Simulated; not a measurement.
Run report: GaN, band-structure calculation (part 1 of 2)

GaN (I-4m2, 2 atoms in the cell), computed with DFT, HSE06, plane waves, PAW, no spin polarisation (unnamed code).

The structure was built on a prototype by a generator. The geometry comes from this level: r2SCAN (a point of a series of strains). It belongs to a series of runs on one base structure; here: epitaxial_xy strain -3.0%. Figures and captions count atoms from 1; the log counts them from 0 in places.

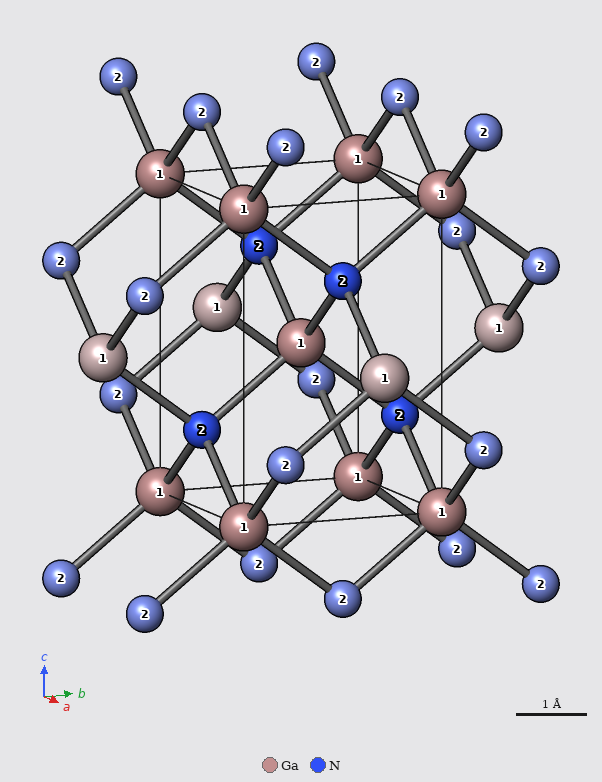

The input geometry (ball-and-stick view of the cell 2 times as large as that of the calculation, set on its symmetry axes, seen slightly off an axis; neighbours outside the cell are drawn fainter; atoms are numbered from 1 in the order of the input). Near neighbours in the crystal (not all of them lie inside the picture): Ga has 4 N at 1.93 Å; N has 4 Ga at 1.93 Å.

### Input file
```yaml
crystal:
  lattice:
    - [0.0, 2.1814839649, 2.3183350162]
    - [2.1814839649, 0.0, 2.3183350162]
    - [2.1814839649, 2.1814839649, 0.0]
  atoms:
    - { symbol: Ga, position: [0.0, 0.0, 0.0] }
    - { symbol: "N", position: [0.25, 0.25, 0.25] }
kpoints:
  mp_grid: { grid: [6, 6, 6] }
  band_path:
    path:
      - [0.0, 0.0, 0.0]
      - [-0.5, -0.5, 0.0]
      - [-0.375, -0.375, 0.25]
      - [-0.375, 0.0, 0.375]
      - [0.0, 0.0, 0.5]
      - [-0.5, -0.25, 0.25]
    npoints: 1
hamiltonian:
  xc: hse06
scf:
  occupations: { method: fixed }
  n_extra_bands: 4
output:
  forces: true
  stress: true
  eigenvalues: true
  write_density: true
  write_potential: true
  elf: true
  volumetric_format: npy
```

### What the program printed
```
Warning: output.stress: scf.convergence.dr2_threshold = 1e-7 eV (the SCF's general default) is looser than the 2e-10 eV advised for a printed stress (1e-10 eV for each atom of the cell: 2). What an SCF threshold leaves in a stress goes as its square root, and in the free energy as the threshold itself, and one threshold admits the most on a small cell: of the crystals measured, under no hybrid functional and no lock of the moments, on runs that ended without the residual-converged pass, on stresses that held no estimate of that error, the worst erred by over 100 MPa in a component at 1e-7 eV an atom and by under 5 at 1e-10. Set scf.convergence.dr2_threshold to 2e-10 eV or tighter. The threshold is an SCF's pass mark: one that does not reach it within its budget of iterations ends unconverged, or closes short of it on a stop that the run arms, and scf.convergence.dr2_threshold's page says what that costs each kind of run
Warning: output.stress: scf.exx.energy_threshold = 1e-6 eV is looser than the 2e-8 eV advised for a stress under a hybrid functional (1e-8 eV for each atom of the cell: 2). Every SCF of the exchange loop can meet its threshold on dr2 while the loop round them stops early: no threshold on dr2 bounds what that leaves in the stress. Set scf.exx.energy_threshold to 2e-8 eV or tighter. The threshold is the loop's pass mark: a loop that does not reach it within its budget of cycles ends unconverged, and scf.exx.energy_threshold's page has the law
scf.n_extra_bands = 4 over 9 filled bands (N_el = 18.0): the run solves 13 bands
Engine: dft, x86_64-unknown-linux-gnu
Pseudopotentials: kind: paw
Pseudopotential: Ga, paw, valence charge 13, recommended cutoff 420 eV (normal), Ga.paw
Pseudopotential: N, paw, valence charge 5, recommended cutoff 420 eV (normal), N.paw
Functional definition: HSE06
  parameter a = 0.25
  parameter omega = 0.11/bohr
  exchange = pbe_x - a*pbe_x_sr(omega) + a*exact_x_sr(omega)
  correlation = pbe_c
davidson cushion auto → on  (no smearing: the cushion is to keep the highest requested band from converging to the state above it; pin scf.eigensolver.cushion to override)
Crystal: 2 atoms, lattice volume = 22.065 Å³
Basis set: ecut = 420 eV, 427 PW (Γ), exchange–correlation on 48×48×48 points (8 copies of the dense FFT grid, shifted against one another)
Bands: 13, of which v1, the nominal top of the filled ones, is band 9 counted from 1 (8 counted from 0)
Symmetry: 8 space group operations
Space group: I-4m2 (ITA 119), of the structure as read, at distance tolerance 2.8e-5 Å
k-points: 30 of 216 (time reversal used)
Non-local potential: Ga, projectors of the file, l = 0: 2, l = 1: 2, l = 2: 3, l = 3: 1
Non-local potential: N, projectors of the file, l = 0: 2, l = 1: 2, l = 2: 1
PAW form: soft (Blöchl's): semilocal exchange-correlation on the pseudo side does not see the compensation charge
PAW frozen core: Ga, regenerated for the run's functional, and the local potential with it (the file was generated under x = pbe(κ = 0.804, μ = 0.2195149727645171), c = pbe(β = 0.06672455060314922))
PAW frozen core: N, regenerated for the run's functional, and the local potential with it (the file was generated under x = pbe(κ = 0.804, μ = 0.2195149727645171), c = pbe(β = 0.06672455060314922))
PAW one-centre angular grid: Ga, 590 points (default); XC on 64 Gauss nodes
PAW one-centre angular grid: N, 110 points (default); XC on 64 Gauss nodes
Initial density: superposition of atomic densities (neutral atoms: chi_scale 0, normalization atom), corrected by the library's trained network
Initial wavefunctions: pseudopotential atomic-orbital guess
Functional: x = pbe(κ = 0.804, μ = 0.2195149727645171), c = pbe(β = 0.06672455060314922), warm-up for x = pbe(κ = 0.804, μ = 0.2195149727645171) + 0.25 (exact − pbe) at short range (hse, ω = 0.20786987370883472 Å⁻¹), c = pbe(β = 0.06672455060314922); HSE06 as pw.x's `hse` composes it (authors' and Libxc's form: `xc: wpbeh`)
SCF iter   1: F=—  HF=-4167.830979 eV  |F-HF|=—  |Δ(HF+E_count)|=         —  Δρ=8.00e-4  dr2=5.39e-5  ethr=1.77e-3  ⟨swp⟩=2.0  Hψ=2706  notcnv=0
preconditioner: auto → none  [insulator: Δε(μ)=1.832 eV  Ē_g=19.037 eV  n_scr=8 (ndim 8)  ℏωp=33.5 eV  f_vac=0.000]
SCF iter   2: F=-4167.831139 eV  HF=-4167.831097 eV  |F-HF|=4.17e-5  |Δ(HF+E_count)|=   1.18e-4  Δρ=3.90e-4  dr2=1.28e-5  ethr=2.99e-7  ⟨swp⟩=4.2  Hψ=1602  notcnv=0
SCF 1 stopped early in 2 iterations: F = -4167.831139 eV  dr2 = 1.28e-5
  greatest PAW one-centre occupation: 0.995 electrons in one spin orbital (limit 2), on the Ga atom at site 0 (counted from 0), in its partial waves of l = 2
Initial density: handed on by an earlier stage of this run
Initial wavefunctions: those handed on with the density
Functional: x = pbe(κ = 0.804, μ = 0.2195149727645171) + 0.25 (exact − pbe) at short range (hse, ω = 0.20786987370883472 Å⁻¹), c = pbe(β = 0.06672455060314922); HSE06 as pw.x's `hse` composes it (authors' and Libxc's form: `xc: wpbeh`)
Exchange kernel: α = 0.2500, screened, ω = 0.2079 Å⁻¹, Wigner–Seitz truncation, v(0) = 1041.7839 eV·Å³, q-mesh 6×6×6, nearest image of the exchange supercell L = 18.51 Å, pair-density grid 15×15×15, without the augmentation charges, whose exchange is taken in its separable form by FFT convolution over the k-point mesh (sized by the pseudopotential files, 18×18×18 at the most), smooth part of the exact exchange by density-matrix convolution in up to 1.62 GiB of GPU memory as planned if the GPU has room (build and FFT work areas not counted)
Frozen-core exchange: fock
SCF iter   1: F=—  HF=-4168.357625 eV  |F-HF|=—  |Δ(HF+E_count)|=         —  Δρ=1.78e-2  dr2=2.79e-2  ethr=7.13e-7  ⟨swp⟩=5.9  Hψ=2108  notcnv=0
preconditioner: auto → none  [insulator: Δε(μ)=3.064 eV  Ē_g=22.257 eV  n_scr=8 (ndim 8)  ℏωp=33.5 eV  f_vac=0.000]
SCF iter   2: F=—  HF=-4168.343991 eV  |F-HF|=—  |Δ(HF+E_count)|=   1.36e-2  Δρ=4.25e-3  dr2=2.80e-3  ethr=7.13e-7  ⟨swp⟩=4.0  Hψ=1679  notcnv=0
SCF iter   3: F=—  HF=-4168.351411 eV  |F-HF|=—  |Δ(HF+E_count)|=   7.42e-3  Δρ=4.35e-3  dr2=1.53e-3  ethr=7.13e-7  ⟨swp⟩=4.0  Hψ=1671  notcnv=0
SCF iter   4: F=—  HF=-4168.351181 eV  |F-HF|=—  |Δ(HF+E_count)|=   2.30e-4  Δρ=1.48e-3  dr2=2.54e-4  ethr=7.13e-7  ⟨swp⟩=3.4  Hψ=1298  notcnv=0
SCF iter   5: F=—  HF=-4168.351183 eV  |F-HF|=—  |Δ(HF+E_count)|=   2.54e-6  Δρ=3.87e-4  dr2=3.86e-5  ethr=7.13e-7  ⟨swp⟩=3.0  Hψ=1062  notcnv=0
SCF iter   6: F=-4168.351301 eV  HF=-4168.351313 eV  |F-HF|=1.22e-5  |Δ(HF+E_count)|=   1.30e-4  Δρ=2.67e-4  dr2=6.37e-6  ethr=1.61e-7  ⟨swp⟩=3.4  Hψ=1303  notcnv=0
SCF 2 stopped early in 6 iterations: F = -4168.351301 eV  dr2 = 6.37e-6
  greatest PAW one-centre occupation: 0.996 electrons in one spin orbital (limit 2), on the Ga atom at site 0 (counted from 0), in its partial waves of l = 2
hybrid outer 1: dexx = +8.495e-3 eV, tail = 5.60e-5 eV
Exchange kernel: α = 0.2500, screened, ω = 0.2079 Å⁻¹, Wigner–Seitz truncation, v(0) = 1041.7839 eV·Å³, q-mesh 6×6×6, nearest image of the exchange supercell L = 18.51 Å, pair-density grid 15×15×15, without the augmentation charges, whose exchange is taken in its separable form by FFT convolution over the k-point mesh (sized by the pseudopotential files, 18×18×18 at the most), smooth part of the exact exchange by density-matrix convolution in up to 1.62 GiB of GPU memory as planned if the GPU has room (build and FFT work areas not counted)
Frozen-core exchange: fock
SCF iter   1: F=—  HF=-4168.351050 eV  |F-HF|=—  |Δ(HF+E_count)|=         —  Δρ=9.74e-5  dr2=2.40e-6  ethr=1.55e-6  ⟨swp⟩=2.7  Hψ=950  notcnv=0
preconditioner: auto → none  [insulator: Δε(μ)=3.109 eV  Ē_g=22.085 eV  n_scr=8 (ndim 8)  ℏωp=33.5 eV  f_vac=0.000]
iter 2 solved again at ethr=9.23e-11 eV; its pass at ethr=1.24e-8 eV (dr2=1.66e-8 eV) is discarded
SCF iter   2: F=—  HF=-4168.351050 eV  |F-HF|=—  |Δ(HF+E_count)|=   9.28e-7  Δρ=1.47e-5  dr2=9.52e-8  ethr=9.23e-11  ⟨swp⟩=2.5  Hψ=2407  notcnv=0
SCF iter   3: F=—  HF=-4168.351051 eV  |F-HF|=—  |Δ(HF+E_count)|=   9.65e-7  Δρ=2.26e-5  dr2=7.08e-8  ethr=9.23e-11  ⟨swp⟩=4.0  Hψ=1627  notcnv=0
SCF iter   4: F=-4168.351051 eV  HF=-4168.351051 eV  |F-HF|=1.96e-10  |Δ(HF+E_count)|=   3.97e-8  Δρ=1.29e-6  dr2=2.07e-9  ethr=9.23e-11  ⟨swp⟩=4.0  Hψ=1408  notcnv=0
SCF 3 converged in 4 iterations: F = -4168.351051 eV  dr2 = 2.07e-9
  Residual-converged pass: ⟨swp⟩=2.0  Hψ=662  notcnv=0  max |occ|·‖R‖ = 1.7e-6 eV (tolerance 2.4e-6 eV)  dr2=2.07e-9  dr2_onsite=2.36e-10  max |Δocc| = 0.0e0
```

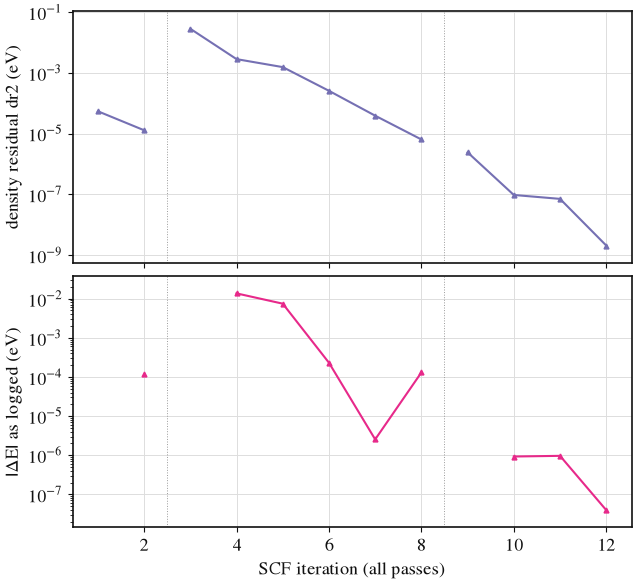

Convergence of the self-consistent field: density residual dr2 and size of the energy change against the SCF iteration. The run starts with a semilocal functional; after that each stretch between dotted lines is one SCF of the hybrid functional between two exact rebuilds of the exchange operator by the outer loop. Early passes are stopped at a loose threshold. The passes take 2, 6 and 4 iterations.

```
hybrid outer 2: dexx = +9.096e-7 eV, tail = 1.33e-8 eV, Δε = 7.75e-3 eV (about 1.55e-4 eV left of the loop's levels)
NSCF: frozen V_eff on 6 k-points
hybrid SCF converged: 2 outer / 10 inner (+2 warm-up), last move |dexx| = 9.10e-7 eV, tail = 1.33e-8 eV
Stability not checked: this state was not tested for a lower state beside it, because the functional holds exact exchange (a hybrid, or Hartree-Fock), whose exchange loop this test does not read (fock_operator; see scf.lower_state_search)
Free energy (F): -4168.351051 eV
Frozen-core exchange: fock
Harris-Foulkes:  -4168.351051 eV  (|F-HF|=1.96e-10)
Internal energy: -4168.351051 eV  (E = F + TS)
E sigma→0 (E₀):  -4168.351051 eV
Fermi energy:    9.478716 eV
--- Per-component energies (eV) ---
  E_band       = -37.785182
  E_kinetic    = 248.126545
  E_local      = -1923.313137  (includes V_loc(G=0)·N_el)
  E_nonlocal   = 474.848978
  E_hartree    = 891.098042
  E_xc         = -103.988437
  E_vxc        = -107.694193  (∫ρ·V_xc dr)
  E_exx        = -62.140603  (= α·E_x^exact, valence–valence)
  E_paw        = -2085.554785  (= ΣΔE_a)
  E_vpaw       = -387.667645  (= ΣTr[D̂ρ^β])
  E_aug_tail   = -0.000009  (compensation charges beyond the density's cutoff)
  E_ewald      = -1607.517745
  E_core_change = 0.090099  (= ΣΔE_core)
  E_smearing   = -0.000000  (= −TS)
  E_closure    = -0.000000  (closes the sum)
  Σ components = -4168.351051   (vs F -4168.351051, Δ=0.00e0)
--- Forces (eV/Å), atoms counted from 1 ---
  atom   1  Ga     0.00000000    -0.00000000     0.00000000
  atom   2  N     -0.00000000     0.00000000     0.00000000
  max |Σ_I F_I| component: 2.78e-17 eV/Å
```

Timing: the HSE06 single point behind this (2 atoms in its input) took 42 s of wall time on one NVIDIA H100 GPU, with 2 threads of AMD EPYC 7R13 (Zen 3). The host was shared, and the unnamed code was a development build.
